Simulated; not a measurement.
Density-of-states calculation of Ag₃Sn₂Bi₂Pb₅Te₁₂ (part 2 of 2)

Ag₃Sn₂Bi₂Pb₅Te₁₂ (24 atoms in the cell); DFT PBEsol, scalar-relativistic, plane waves, PAW, no spin polarisation; cutoff 420 eV, 5×5×3 k-mesh, Gaussian smearing of 0.1 eV. The structure was built on a prototype by a generator; it need not be a known phase. It belongs to a series of runs on one base structure; here: elements placed on the rock salt lattice with unlike neighbours, relaxed.

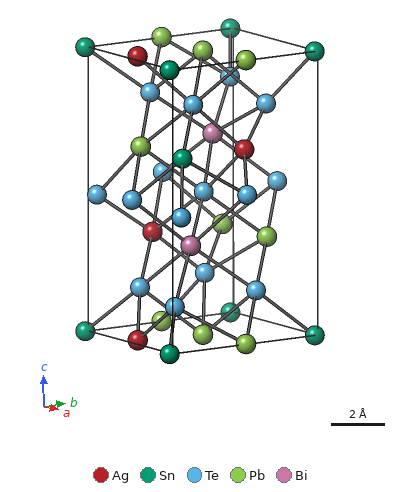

Figure 1. The input geometry (ball-and-stick view of the cell of the calculation, seen slightly off an axis). An atom can appear more than once, as a periodic image.

**The program's output, continued**
```
  k-point 2: bands = ["-81.9690", "-81.9547", "-81.8335", "-45.5461", "-45.5318", "-45.4741", "-45.4542", "-45.4437", "-45.4373", "-45.4372", "-45.3135", "-45.3105", "-27.4483", "-27.4472", "-27.4355", "-27.4345", "-27.4310", "-27.4295", "-27.4263", "-27.4156", "-27.4119", "-27.4077", "-27.4070", "-27.4006", "-27.4001", "-27.3870", "-27.3796", "-27.3237", "-27.3056", "-27.3020", "-27.2958", "-27.2835", "-27.2785", "-27.2771", "-27.2709", "-27.2599", "-27.2502", "-27.2469", "-27.2364", "-27.2292",
      "-27.2291", "-27.2249", "-27.2247", "-27.2045", "-27.2004", "-27.1941", "-27.1918", "-27.1889", "-27.1886", "-27.1859", "-27.1768", "-27.1703", "-27.1671", "-27.1628", "-27.1321", "-27.1116", "-27.1064", "-26.9973", "-26.9896", "-26.9893", "-26.9829", "-26.9810", "-26.9764", "-26.9693", "-26.9621", "-26.9547", "-26.9526", "-26.9406", "-26.9341", "-26.9137", "-26.9117", "-26.9095", "-13.9742", "-13.9559", "-13.9535", "-13.9485", "-13.9421", "-13.9311", "-13.9308", "-13.9290",
      "-13.9227", "-13.9076", "-12.2139", "-12.1910", "-12.1890", "-12.1861", "-12.1663", "-12.0953", "-12.0753", "-12.0647", "-12.0621", "-12.0484", "-7.6409", "-7.6121", "-7.6047", "-7.5980", "-7.5902", "-7.5777", "-7.5734", "-7.5662", "-7.5647", "-7.5609", "-7.5595", "-7.5560", "-7.5486", "-7.5448", "-7.5363", "-7.5335", "-7.5235", "-7.5215", "-7.5199", "-7.5115", "-7.5085", "-7.4954", "-7.4914", "-7.4786", "-7.4780", "-3.4489", "-2.8988", "-2.3144",
      "-2.2105", "-1.9127", "-1.7843", "-1.7084", "-1.6068", "-1.5775", "-1.4894", "-1.4424", "-1.3598", "-0.8213", "-0.3988", "0.6593", "0.8933", "1.0665", "1.3698", "1.8587", "2.2763", "3.0556", "4.3751", "4.4082", "4.6347", "4.8237", "4.8663", "4.8977", "5.0425", "5.1103", "5.1608", "5.2052", "5.2394", "5.2746", "5.3526", "5.3885", "5.4254", "5.5031", "5.6199", "5.6943", "5.7428", "5.7692", "5.8783", "6.0992",
      "6.1719", "6.2472", "6.3710", "6.4533", "6.5157", "6.5828", "6.6307", "6.7006", "6.7376", "6.8129", "6.9320", "7.0583", "7.2990", "7.4640", "7.5219", "7.6983", "7.7391", "7.9239", "7.9906", "8.1154", "8.1827", "8.2907", "8.3701", "8.5125", "8.6064", "8.7289", "8.8973", "9.0508", "9.2266", "9.8525", "9.9462", "10.1575", "10.5323", "10.6241", "10.8766", "11.0452", "11.1786", "11.2895", "11.5077", "11.5603",
      "11.6412"]
  k-point 37: bands = ["-81.9690", "-81.9547", "-81.8335", "-45.5461", "-45.5318", "-45.4741", "-45.4542", "-45.4437", "-45.4373", "-45.4372", "-45.3135", "-45.3105", "-27.4483", "-27.4472", "-27.4355", "-27.4345", "-27.4310", "-27.4295", "-27.4263", "-27.4156", "-27.4119", "-27.4077", "-27.4070", "-27.4006", "-27.4001", "-27.3870", "-27.3796", "-27.3237", "-27.3056", "-27.3020", "-27.2958", "-27.2835", "-27.2785", "-27.2771", "-27.2709", "-27.2599", "-27.2502", "-27.2469", "-27.2364", "-27.2292",
      "-27.2291", "-27.2249", "-27.2247", "-27.2045", "-27.2004", "-27.1941", "-27.1918", "-27.1889", "-27.1886", "-27.1859", "-27.1768", "-27.1703", "-27.1671", "-27.1628", "-27.1321", "-27.1116", "-27.1064", "-26.9973", "-26.9896", "-26.9893", "-26.9829", "-26.9810", "-26.9764", "-26.9693", "-26.9621", "-26.9547", "-26.9526", "-26.9406", "-26.9341", "-26.9137", "-26.9117", "-26.9095", "-13.9742", "-13.9559", "-13.9535", "-13.9485", "-13.9421", "-13.9311", "-13.9308", "-13.9290",
      "-13.9227", "-13.9076", "-12.2139", "-12.1910", "-12.1890", "-12.1861", "-12.1663", "-12.0953", "-12.0753", "-12.0647", "-12.0621", "-12.0484", "-7.6376", "-7.6112", "-7.6020", "-7.5967", "-7.5900", "-7.5768", "-7.5723", "-7.5656", "-7.5646", "-7.5616", "-7.5603", "-7.5584", "-7.5484", "-7.5445", "-7.5349", "-7.5334", "-7.5273", "-7.5231", "-7.5196", "-7.5116", "-7.5089", "-7.4970", "-7.4937", "-7.4788", "-7.4780", "-3.2997", "-3.0439", "-2.3436",
      "-2.1293", "-2.0679", "-1.9161", "-1.6651", "-1.6203", "-1.5045", "-1.4775", "-1.3897", "-1.3684", "-0.7820", "-0.5183", "0.6794", "1.0779", "1.3438", "1.4747", "1.6771", "2.3275", "2.7329", "4.4971", "4.6172", "4.6997", "4.7543", "4.8249", "4.8979", "5.0024", "5.0438", "5.1256", "5.1888", "5.2752", "5.3056", "5.3659", "5.4159", "5.4555", "5.5005", "5.5495", "5.7098", "5.7526", "5.7986", "5.9576", "6.0178",
      "6.1034", "6.1962", "6.2716", "6.3238", "6.3949", "6.5462", "6.6290", "6.6955", "6.8459", "6.9468", "7.0660", "7.1694", "7.1848", "7.2855", "7.4720", "7.5256", "7.5438", "7.7242", "7.9491", "8.0595", "8.1113", "8.2327", "8.3478", "8.5033", "8.6401", "8.7088", "8.7966", "9.0554", "9.3138", "9.8140", "10.1984", "10.4212", "10.6487", "10.7903", "10.8232", "10.9367", "11.0463", "11.4063", "11.6036", "11.6975",
      "11.7594"]
--- Löwdin populations: 24 sites ---
  site symbol       q [e]
     0     Ag     18.5551
     1     Ag     18.5880
     2     Ag     18.5565
     3     Sn     13.8779
     4     Sn     13.8621
     5     Te     16.0523
     6     Te     16.2501
     7     Te     16.2223
     8     Te     16.2177
     9     Te     16.2264
    10     Te     16.0629
    11     Te     16.1680
    12     Te     16.1757
    13     Te     16.0832
    14     Te     16.2130
    15     Te     16.1820
    16     Te     16.2028
    17     Pb     13.8255
    18     Pb     13.8264
    19     Pb     13.8307
    20     Pb     13.8353
    21     Pb     13.8355
    22     Bi     14.6501
    23     Bi     14.6607
  spilling = 0.002758 (of n_electrons = 377.000000)
```

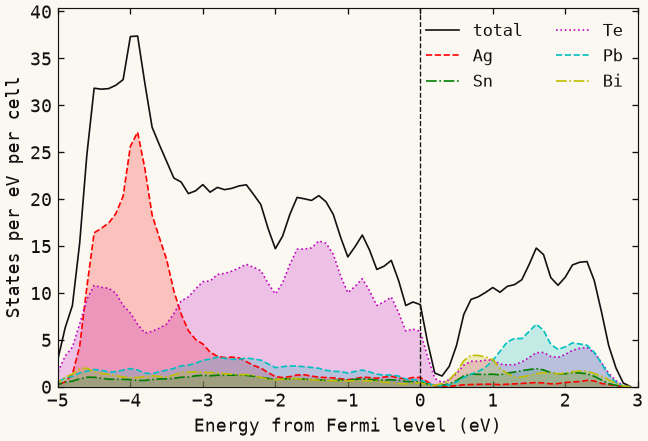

Figure 2. Density of states (projected on Löwdin-orthogonalised atomic shells), with energies from the Fermi level. There are states at the Fermi level: a metal at this level of theory.

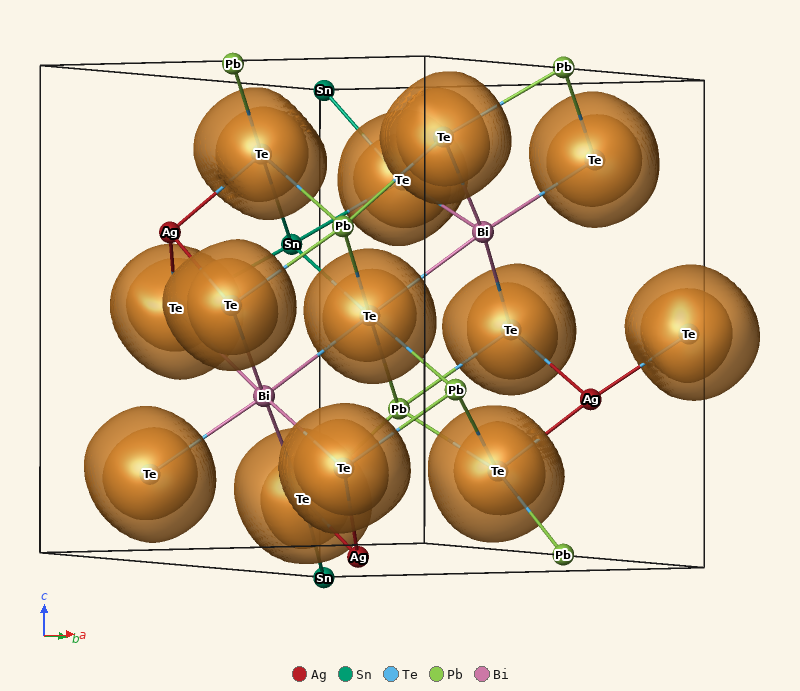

Figure 3. Isosurface of the electron localisation function at 0.55 (orange), seen at an oblique angle. Only the valence region is drawn (cores and ρ < 0.01 e/Å³ removed). Sticks mark near contacts. The outline is the cell set on symmetry axes. Profiles from the grid: Ag–Te (2.72 Å): the ELF is about 0.45 at the midpoint. Sn–Te (2.95 Å): the ELF is about 0.60 at the midpoint. In a PAW calculation such maps are meaningful between the atoms, not at the nuclei.

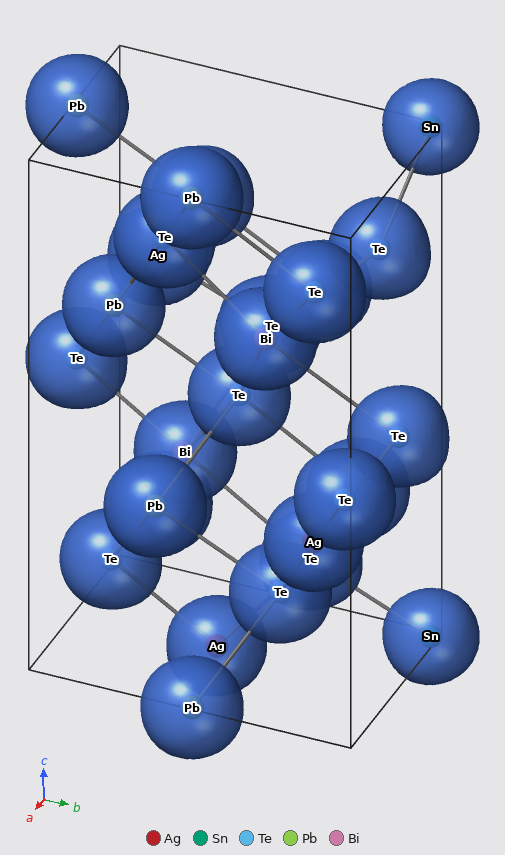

Figure 4. Isosurface of the valence charge density (pseudo) at 0.5 e/Å³ (blue), seen slightly off an axis. Sticks mark near contacts. The outline is the cell set on symmetry axes. At this value the density breaks into separate islands; it holds about 75 % of the electrons treated as valence (semicore included). It is pinched off along the Ag–Te (2.72 Å), Sn–Te (2.95 Å), Bi–Te (2.96 Å) and Te–Pb (3.13 Å) contacts. On the grid the lowest density along these lines, outside the cores, is 0.39 e/Å³ (Ag–Te, 2.72 Å), 0.3 e/Å³ (Sn–Te, 2.95 Å), 0.34 e/Å³ (Bi–Te, 2.96 Å) and 0.24 e/Å³ (Te–Pb, 3.13 Å).

This output came from the following input.

**Input file**
```yaml
crystal:
  lattice:
    - [-6.334151, -6.345606, -0.002634]
    - [0.029423, 6.31838, 6.295334]
    - [-6.311755, 6.32066, -6.327058]
  atoms:
    - { symbol: Ag, position: [0.4953276323, 0.0518209823, 0.0038009509] }
    - { symbol: Ag, position: [0.1756309554, 0.3401673793, 0.3405066276] }
    - { symbol: Ag, position: [0.7915167314, 0.614074597, 0.6623781272] }
    - { symbol: Sn, position: [0.9702550011, 0.9962647515, 0.9969165564] }
    - { symbol: Sn, position: [0.8398808049, 0.1607312847, 0.6638782571] }
    - { symbol: Te, position: [0.1686673181, 0.3284900212, 0.8321480688] }
    - { symbol: Te, position: [0.6780286961, 0.3290425631, 0.82933012] }
    - { symbol: Te, position: [0.5063326975, 0.5012388765, 0.4982913531] }
    - { symbol: Te, position: [0.9914625313, 0.5179791538, 0.5249638691] }
    - { symbol: Te, position: [0.3136214827, 0.6202630928, 0.1889804415] }
    - { symbol: Te, position: [0.8399430042, 0.6670274368, 0.1665578728] }
    - { symbol: Te, position: [0.2144723899, 0.8520868106, 0.8561732467] }
    - { symbol: Te, position: [0.704779383, 0.8153832261, 0.8039116275] }
    - { symbol: Te, position: [0.5128381185, 0.0037145614, 0.5026574205] }
    - { symbol: Te, position: [0.0215784111, 0.0470219648, 0.4787288489] }
    - { symbol: Te, position: [0.327769021, 0.1655165742, 0.1688516469] }
    - { symbol: Te, position: [0.7893439048, 0.1373677629, 0.1393652982] }
    - { symbol: Pb, position: [0.3355872523, 0.1664776014, 0.6654592336] }
    - { symbol: Pb, position: [0.5044368512, 0.4966162283, 0.9946949577] }
    - { symbol: Pb, position: [0.006330042, 0.5011998919, 0.0022110781] }
    - { symbol: Pb, position: [0.672647283, 0.8394506464, 0.3309773159] }
    - { symbol: Pb, position: [0.1700983706, 0.8253287816, 0.3359243424] }
    - { symbol: Bi, position: [0.638913923, 0.3345663403, 0.3296513058] }
    - { symbol: Bi, position: [0.3179386559, 0.6724198159, 0.6774546879] }
basis:
  ecutwfc: 420
kpoints:
  mp_grid: { grid: [5, 5, 3] }
hamiltonian:
  xc: pbesol
scf:
  occupations: { method: gaussian, width: 0.1 }
  n_extra_bands: 12
output:
  forces: true
  stress: true
  eigenvalues: true
  populations: true
  dos:
    method: { smearing: { sigma: 0.1, scheme: gaussian } }
    projected: true
    de: 0.02
  write_density: true
  write_potential: true
  elf: true
  volumetric_format: npy
```

Launched with:
```bash
dft run input.yaml --threads 4 --pin off --max-ram 9216MiB --backend cpu --events-out ev --progress --plain --runs-dir out
```

**Key numbers**

| quantity | value |
| --- | --- |
| outcome | converged |
| space group (tolerance 0.01 Å) | P1 (1) |
| electrons treated | 377 |
| free energy | −200547.7825 eV |
| Fermi energy | 9.312 eV |
| gap on the k-point mesh | none (metallic) |
| pressure | 0.00 GPa |
| largest force (length of the vector) | 0.043 eV/Å |
| hardware | 4 threads of Intel Xeon (Sapphire Rapids), 16 GiB of memory available, shared host |
| wall time | 3.6 min (CPU time 14 min) |
| peak memory | 6.4 GiB |

**Notes**

Spin–orbit coupling is left out, which matters for Bi and Pb.
